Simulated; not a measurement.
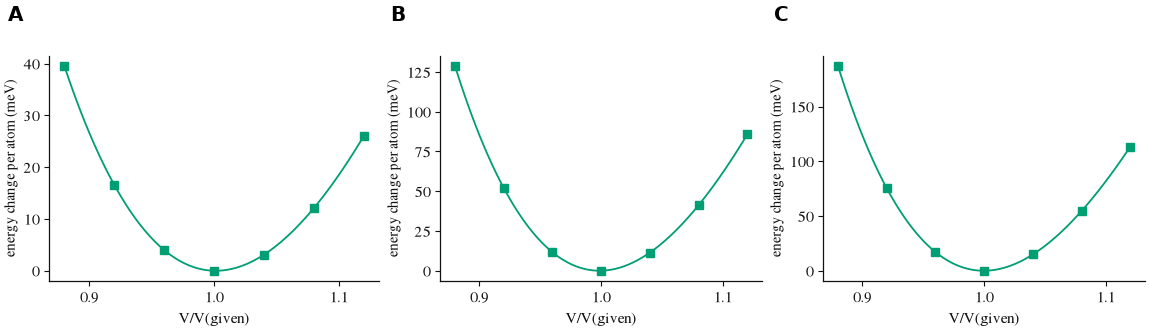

Each panel shows the energy change per atom against V/V(given) for one of these solids: Co, Fd-3m (No. 227), 13.7 Å³/atom; Pd, P6_3/mmc (No. 194), 14.2 Å³/atom; Yb, Fm-3m (No. 225), 29.6 Å³/atom.

Method: plane-wave DFT, scalar-relativistic PAW made under PBE with cores redone for the functional, no dispersion; the given relaxed cell is scaled uniformly, energy at zero smearing counts from the unscaled cell, pressure at the given Fermi-Dirac smearing is positive in compression. Level: LDA, spin-polarised. The state reached is without moments.

**Match the panels to the solids.**

A is Yb (energy change per atom from 0.00 meV to 39.57 meV, V0 29.66 Å³/atom, B0 23.9 GPa); B is Co (energy change per atom from 0 meV to 129 meV, V0 13.72 Å³/atom, B0 168 GPa); C is Pd (energy change per atom from 0 meV to 187 meV, V0 14.21 Å³/atom, B0 225 GPa).

For Co, limits of the calculation: search for a lower magnetic state is off.

For Pd, limits of the calculation: search for a lower magnetic state is off.

Run times: 21 timed runs behind this took 4 to 21 s of wall time each (median 11 s), on 2 to 4 threads of Arm Neoverse V1 (where recorded). Some hosts were shared, so the times are rough. The program was a development build.
